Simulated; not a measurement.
# Run report: GeSe, single-point calculation (part 1 of 2)

GeSe (P6₃mc, 4 atoms in the cell), computed with DFT, HSE06, plane waves, PAW, no spin polarisation (unnamed code).

The structure was built on a prototype by a generator. The geometry comes from this level: r2SCAN. Figures and captions count atoms from 1; the log counts them from 0 in places.

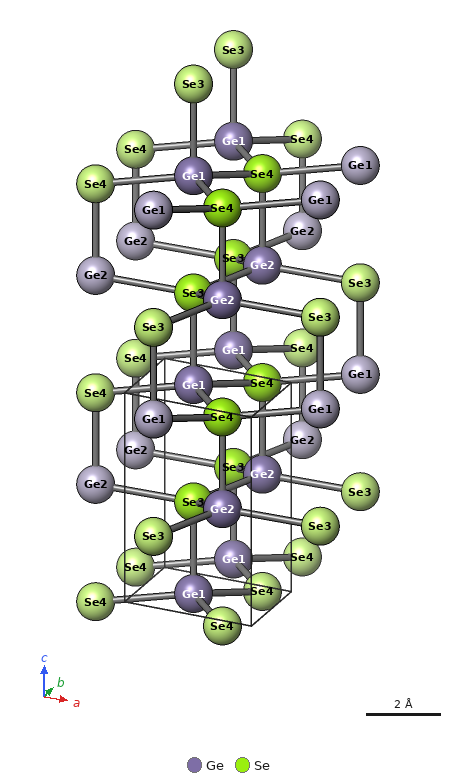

*The structure as given in the input (ball-and-stick view of the cell of the calculation, repeated 1 × 2 × 2, seen slightly off an axis; neighbours outside the cell are drawn fainter; atoms are numbered from 1 in the order of the input). An atom can appear more than once, as a periodic image.*

Near neighbours in the periodic cell (some may lie outside the picture): Ge has 4 Se at 2.56 to 2.77 Å; Se has 4 Ge at 2.56 to 2.77 Å.

Summary:

- outcome: converged
- space group (tolerance 0.01 Å): P6₃mc (186)
- electrons treated: 60
- free energy: −19532.8499 eV
- Fermi energy: 6.165 eV
- gap on the k-point mesh: 1.27 eV
- pressure: 0.13 GPa
- largest force (length of the vector): 0.039 eV/Å
- hardware: 4 threads of Arm Neoverse V2, 24 GiB of memory available, shared host
- wall time: 2.5 min (CPU time 8.9 min)
- peak memory: 3.1 GiB

Notes:

Warnings of the run: the exchange loop's threshold is looser than advised for the stress; the SCF threshold is looser than advised for the printed stress.

Input:
```yaml
crystal:
  lattice:
    - [4.759085425, 0.0, 0.0]
    - [-2.3795427125, 4.1214888768, 0.0]
    - [0.0, 0.0, 5.8306782919]
  atoms:
    - { symbol: Ge, position: [0.3333333333, 0.6666666667, -0.0317965593] }
    - { symbol: Ge, position: [0.6666666667, 0.3333333333, 0.4682034407] }
    - { symbol: Se, position: [0.3333333333, 0.6666666667, 0.4067965593] }
    - { symbol: Se, position: [0.6666666667, 0.3333333333, 0.9067965593] }
kpoints:
  mp_grid: { grid: [6, 6, 4] }
  band_path:
    path:
      - [0.0, 0.0, 0.0]
      - [0.5, 0.0, 0.0]
      - [0.3333333333, 0.3333333333, 0.0]
      - [0.0, 0.0, 0.5]
      - [0.5, 0.0, 0.5]
      - [0.3333333333, 0.3333333333, 0.5]
      - [0.223958, 0.388021, 0.0]
      - [-0.088542, 0.177083, 0.0]
    npoints: 1
hamiltonian:
  xc: hse06
scf:
  occupations: { method: fixed }
  n_extra_bands: 5
output:
  forces: true
  stress: true
  eigenvalues: true
```

Run as:
```bash
dft run input.yaml --threads 4 --pin off --max-ram 3686MiB --backend cpu --events-out ev --progress --plain --runs-dir out
```

What the program printed:
```
Warning: output.stress: scf.convergence.dr2_threshold = 1e-7 eV (the SCF's general default) is looser than the 4e-10 eV advised for a printed stress (1e-10 eV for each atom of the cell: 4). What an SCF threshold leaves in a stress goes as its square root, and in the free energy as the threshold itself, and one threshold admits the most on a small cell: of the crystals measured, under no hybrid functional and no lock of the moments, on runs that ended without the residual-converged pass, on stresses that held no estimate of that error, the worst erred by over 100 MPa in a component at 1e-7 eV an atom and by under 5 at 1e-10. Set scf.convergence.dr2_threshold to 4e-10 eV or tighter. The threshold is an SCF's pass mark: one that does not reach it within its budget of iterations ends unconverged, or closes short of it on a stop that the run arms, and scf.convergence.dr2_threshold's page says what that costs each kind of run
Warning: output.stress: scf.exx.energy_threshold = 1e-6 eV is looser than the 4e-8 eV advised for a stress under a hybrid functional (1e-8 eV for each atom of the cell: 4). Every SCF of the exchange loop can meet its threshold on dr2 while the loop round them stops early: no threshold on dr2 bounds what that leaves in the stress. Set scf.exx.energy_threshold to 4e-8 eV or tighter. The threshold is the loop's pass mark: a loop that does not reach it within its budget of cycles ends unconverged, and scf.exx.energy_threshold's page has the law
scf.n_extra_bands = 5 over 30 filled bands (N_el = 60.0): the run solves 35 bands
Engine: dft, aarch64-unknown-linux-gnu
Pseudopotentials: kind: paw
Pseudopotential: Ge, paw, valence charge 14, recommended cutoff 420 eV (normal), Ge.paw
Pseudopotential: Se, paw, valence charge 16, recommended cutoff 420 eV (normal), Se.paw
Functional definition: HSE06
  parameter a = 0.25
  parameter omega = 0.11/bohr
  exchange = pbe_x - a*pbe_x_sr(omega) + a*exact_x_sr(omega)
  correlation = pbe_c
davidson cushion auto → on  (no smearing: the cushion is to keep the highest requested band from converging to the state above it; pin scf.eigensolver.cushion to override)
Crystal: 4 atoms, lattice volume = 114.366 Å³
Basis set: ecut = 420 eV, 2197 PW (Γ), exchange–correlation on 64×64×80 points (8 copies of the dense FFT grid, shifted against one another)
Bands: 35, of which v1, the nominal top of the filled ones, is band 30 counted from 1 (29 counted from 0)
Symmetry: 12 space group operations
Space group: P63mc (ITA 186), of the structure as read, at distance tolerance 4.9e-5 Å
k-points: 21 of 144 (time reversal used)
Non-local potential: Ge, projectors of the file, l = 0: 2, l = 1: 2, l = 2: 3, l = 3: 1
Non-local potential: Se, projectors of the file, l = 0: 2, l = 1: 2, l = 2: 3, l = 3: 1
PAW form: soft (Blöchl's): semilocal exchange-correlation on the pseudo side does not see the compensation charge
PAW frozen core: Ge, regenerated for the run's functional, and the local potential with it (the file was generated under x = pbe(κ = 0.804, μ = 0.2195149727645171), c = pbe(β = 0.06672455060314922))
PAW frozen core: Se, regenerated for the run's functional, and the local potential with it (the file was generated under x = pbe(κ = 0.804, μ = 0.2195149727645171), c = pbe(β = 0.06672455060314922))
PAW one-centre angular grid: Ge, 590 points (default); XC on 64 Gauss nodes
PAW one-centre angular grid: Se, 590 points (default); XC on 64 Gauss nodes
Initial density: superposition of atomic densities (neutral atoms: chi_scale 0, normalization atom), corrected by the library's trained network
Initial wavefunctions: pseudopotential atomic-orbital guess
Functional: x = pbe(κ = 0.804, μ = 0.2195149727645171), c = pbe(β = 0.06672455060314922), warm-up for x = pbe(κ = 0.804, μ = 0.2195149727645171) + 0.25 (exact − pbe) at short range (hse, ω = 0.20786987370883472 Å⁻¹), c = pbe(β = 0.06672455060314922); HSE06 as pw.x's `hse` composes it (authors' and Libxc's form: `xc: wpbeh`)
SCF iter   1: F=—  HF=-19528.613332 eV  |F-HF|=—  |Δ(HF+E_count)|=         —  Δρ=2.72e-3  dr2=1.36e-2  ethr=1.77e-3  ⟨swp⟩=6.0  Hψ=2831  notcnv=0
preconditioner: auto → none  [insulator: Δε(μ)=0.952 eV  Ē_g=8.520 eV  n_scr=22 (ndim 8)  ℏωp=15.5 eV  f_vac=0.161]
SCF iter   2: F=—  HF=-19528.612080 eV  |F-HF|=—  |Δ(HF+E_count)|=   1.25e-3  Δρ=1.07e-3  dr2=1.84e-3  ethr=2.26e-5  ⟨swp⟩=3.2  Hψ=1891  notcnv=0
SCF iter   3: F=—  HF=-19528.611900 eV  |F-HF|=—  |Δ(HF+E_count)|=   1.81e-4  Δρ=5.19e-4  dr2=2.82e-4  ethr=3.07e-6  ⟨swp⟩=3.0  Hψ=2010  notcnv=0
iter 4 solved again at ethr=4.19e-8 eV; its pass at ethr=4.70e-7 eV (dr2=2.51e-5 eV) is discarded
SCF iter   4: F=-19528.612128 eV  HF=-19528.612105 eV  |F-HF|=2.29e-5  |Δ(HF+E_count)|=   2.05e-4  Δρ=1.48e-4  dr2=2.51e-5  ethr=4.19e-8  ⟨swp⟩=2.2  Hψ=3581  notcnv=0
SCF 1 stopped early in 4 iterations: F = -19528.612128 eV  dr2 = 2.51e-5
  greatest PAW one-centre occupation: 1.000 electrons in one spin orbital (limit 2), on the Se atom at site 3 (counted from 0), in its partial waves of l = 2
Initial density: handed on by an earlier stage of this run
Initial wavefunctions: those handed on with the density
Functional: x = pbe(κ = 0.804, μ = 0.2195149727645171) + 0.25 (exact − pbe) at short range (hse, ω = 0.20786987370883472 Å⁻¹), c = pbe(β = 0.06672455060314922); HSE06 as pw.x's `hse` composes it (authors' and Libxc's form: `xc: wpbeh`)
Exchange kernel: α = 0.2500, screened, ω = 0.2079 Å⁻¹, Wigner–Seitz truncation, v(0) = 1046.8458 eV·Å³, q-mesh 6×6×4, nearest image of the exchange supercell L = 23.32 Å, pair-density grid 24×24×30, without the augmentation charges, whose exchange is taken in its separable form by FFT convolution over the k-point mesh (sized by the pseudopotential files, 30×30×40 at the most), smooth part of the exact exchange by density-matrix convolution
Frozen-core exchange: fock
SCF iter   1: F=—  HF=-19532.872090 eV  |F-HF|=—  |Δ(HF+E_count)|=         —  Δρ=7.80e-3  dr2=4.81e-2  ethr=4.18e-7  ⟨swp⟩=8.0  Hψ=3821  notcnv=0
preconditioner: auto → none  [insulator: Δε(μ)=1.299 eV  Ē_g=9.738 eV  n_scr=22 (ndim 8)  ℏωp=15.5 eV  f_vac=0.167]
SCF iter   2: F=—  HF=-19532.835175 eV  |F-HF|=—  |Δ(HF+E_count)|=   3.69e-2  Δρ=2.62e-3  dr2=6.16e-3  ethr=4.18e-7  ⟨swp⟩=4.3  Hψ=3094  notcnv=0  defer=1
SCF iter   3: F=—  HF=-19532.850183 eV  |F-HF|=—  |Δ(HF+E_count)|=   1.50e-2  Δρ=1.69e-3  dr2=2.35e-3  ethr=4.18e-7  ⟨swp⟩=4.0  Hψ=2994  notcnv=0
SCF iter   4: F=—  HF=-19532.849423 eV  |F-HF|=—  |Δ(HF+E_count)|=   7.60e-4  Δρ=5.79e-4  dr2=2.71e-4  ethr=4.18e-7  ⟨swp⟩=3.0  Hψ=2351  notcnv=0
SCF iter   5: F=—  HF=-19532.849875 eV  |F-HF|=—  |Δ(HF+E_count)|=   4.51e-4  Δρ=2.87e-4  dr2=2.20e-4  ethr=2.84e-7  ⟨swp⟩=3.4  Hψ=1896  notcnv=0
SCF iter   6: F=—  HF=-19532.849819 eV  |F-HF|=—  |Δ(HF+E_count)|=   5.52e-5  Δρ=8.68e-5  dr2=2.20e-5  ethr=2.84e-7  ⟨swp⟩=3.0  Hψ=1918  notcnv=0
SCF iter   7: F=-19532.849811 eV  HF=-19532.849811 eV  |F-HF|=3.61e-7  |Δ(HF+E_count)|=   8.41e-6  Δρ=1.82e-5  dr2=2.47e-6  ethr=3.33e-8  ⟨swp⟩=3.0  Hψ=2069  notcnv=0
SCF 2 stopped early in 7 iterations: F = -19532.849811 eV  dr2 = 2.47e-6
  Residual-converged pass: ⟨swp⟩=4.0  Hψ=2275  notcnv=0  max |occ|·‖R‖ = 6.6e-6 eV (tolerance 6.7e-6 eV)  dr2=2.47e-6  dr2_onsite=5.95e-8  max |Δocc| = 0.0e0
hybrid outer 1: dexx = +1.817e-2 eV, tail = 1.45e-4 eV
Exchange kernel: α = 0.2500, screened, ω = 0.2079 Å⁻¹, Wigner–Seitz truncation, v(0) = 1046.8458 eV·Å³, q-mesh 6×6×4, nearest image of the exchange supercell L = 23.32 Å, pair-density grid 24×24×30, without the augmentation charges, whose exchange is taken in its separable form by FFT convolution over the k-point mesh (sized by the pseudopotential files, 30×30×40 at the most), smooth part of the exact exchange by density-matrix convolution
Frozen-core exchange: fock
SCF iter   1: F=—  HF=-19532.849901 eV  |F-HF|=—  |Δ(HF+E_count)|=         —  Δρ=4.42e-5  dr2=1.27e-6  ethr=1.21e-6  ⟨swp⟩=2.7  Hψ=1639  notcnv=0
preconditioner: auto → none  [insulator: Δε(μ)=1.272 eV  Ē_g=9.717 eV  n_scr=22 (ndim 8)  ℏωp=15.5 eV  f_vac=0.168]
SCF iter   2: F=—  HF=-19532.849904 eV  |F-HF|=—  |Δ(HF+E_count)|=   2.60e-6  Δρ=2.12e-5  dr2=5.32e-7  ethr=1.62e-9  ⟨swp⟩=4.0  Hψ=2994  notcnv=0
SCF iter   3: F=—  HF=-19532.849903 eV  |F-HF|=—  |Δ(HF+E_count)|=   2.13e-7  Δρ=7.34e-6  dr2=2.91e-7  ethr=3.89e-10  ⟨swp⟩=3.0  Hψ=1879  notcnv=0
SCF iter   4: F=—  HF=-19532.849905 eV  |F-HF|=—  |Δ(HF+E_count)|=   1.08e-6  Δρ=6.97e-6  dr2=5.45e-8  ethr=4.42e-11  ⟨swp⟩=4.6  Hψ=2994  notcnv=0  defer=2
SCF iter   5: F=—  HF=-19532.849905 eV  |F-HF|=—  |Δ(HF+E_count)|=   2.49e-8  Δρ=2.73e-6  dr2=1.35e-8  ethr=4.42e-11  ⟨swp⟩=3.9  Hψ=2078  notcnv=0  defer=5
SCF iter   6: F=—  HF=-19532.849905 eV  |F-HF|=—  |Δ(HF+E_count)|=   5.06e-9  Δρ=1.04e-6  dr2=1.05e-9  ethr=1.59e-11  ⟨swp⟩=3.0  Hψ=1715  notcnv=0
SCF iter   7: F=-19532.849905 eV  HF=-19532.849905 eV  |F-HF|=2.15e-10  |Δ(HF+E_count)|=   2.30e-9  Δρ=1.96e-7  dr2=2.94e-10  ethr=1.31e-12  ⟨swp⟩=4.0  Hψ=2612  notcnv=0
SCF 3 converged in 7 iterations: F = -19532.849905 eV  dr2 = 2.94e-10
  Residual-converged pass: ⟨swp⟩=2.0  Hψ=1139  notcnv=0  max |occ|·‖R‖ = 5.4e-7 eV (tolerance 6.3e-7 eV)  dr2=2.94e-10  dr2_onsite=3.53e-10  max |Δocc| = 0.0e0
hybrid outer 2: dexx = +1.425e-6 eV, tail = 6.18e-8 eV, Δε = 2.13e-3 eV (about 7.35e-5 eV left of the loop's levels), ΔF = 8.68e-3 eV/Å (tail 1.42e-3)
Exchange kernel: α = 0.2500, screened, ω = 0.2079 Å⁻¹, Wigner–Seitz truncation, v(0) = 1046.8458 eV·Å³, q-mesh 6×6×4, nearest image of the exchange supercell L = 23.32 Å, pair-density grid 24×24×30, without the augmentation charges, whose exchange is taken in its separable form by FFT convolution over the k-point mesh (sized by the pseudopotential files, 30×30×40 at the most), smooth part of the exact exchange by density-matrix convolution
Frozen-core exchange: fock
SCF iter   1: F=—  HF=-19532.849905 eV  |F-HF|=—  |Δ(HF+E_count)|=         —  Δρ=1.88e-6  dr2=3.91e-9  ethr=5.15e-10  ⟨swp⟩=3.3  Hψ=1657  notcnv=0
SCF iter   2: F=-19532.849905 eV  HF=-19532.849905 eV  |F-HF|=1.60e-10  |Δ(HF+E_count)|=   1.30e-9  Δρ=3.61e-7  dr2=2.47e-10  ethr=5.91e-12  ⟨swp⟩=4.0  Hψ=2504  notcnv=0
SCF 4 converged in 2 iterations: F = -19532.849905 eV  dr2 = 2.47e-10
  Residual-converged pass: ⟨swp⟩=2.0  Hψ=1313  notcnv=0  max |occ|·‖R‖ = 1.3e-6 eV (tolerance 1.5e-6 eV)  dr2=2.48e-10  dr2_onsite=3.68e-10  max |Δocc| = 0.0e0
  greatest PAW one-centre occupation: 1.000 electrons in one spin orbital (limit 2), on the Se atom at site 2 (counted from 0), in its partial waves of l = 2
```
